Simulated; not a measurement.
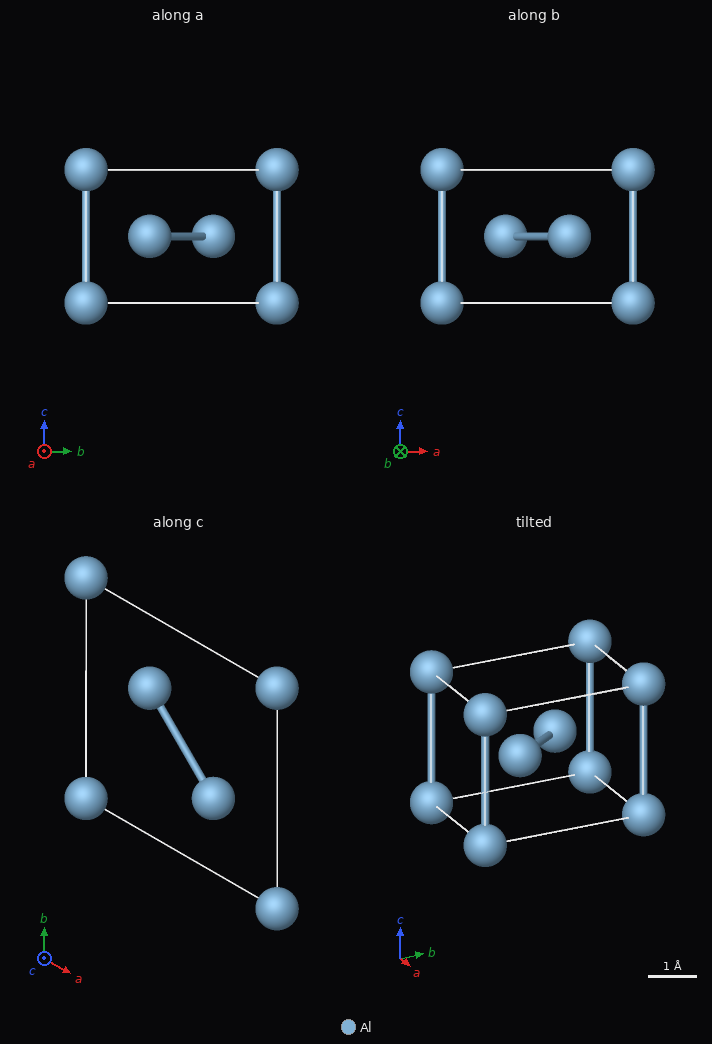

The image is a ball-and-stick drawing of a crystal, viewed along the a axis, along the b axis, along the c axis and slightly off an axis. The wireframe shows the conventional unit cell.

Lattice parameters: a = 4.615 Å, b = 4.615 Å, c = 2.790 Å, α = 90.00°, β = 90.00°, γ = 120.00°.

Q: Give the structure in the form of a table of Wyckoff sites.

A: Space group P6/mmm (No. 191).
```csv
atom,site,x,y,z
Al,2d,0.3333,0.6667,0.5000
Al,1a,0.0000,0.0000,0.0000
```

Its origin is a structure type filled with this element by a generator (whether the element takes this form wasn't checked). This is the structure after a relaxation with DFT PBE, scalar-relativistic, plane waves, PAW.

Cost: the PBE cell relaxation behind this (3 atoms in its input) needed 21 s on one thread (processor not recorded). The program was a development build.
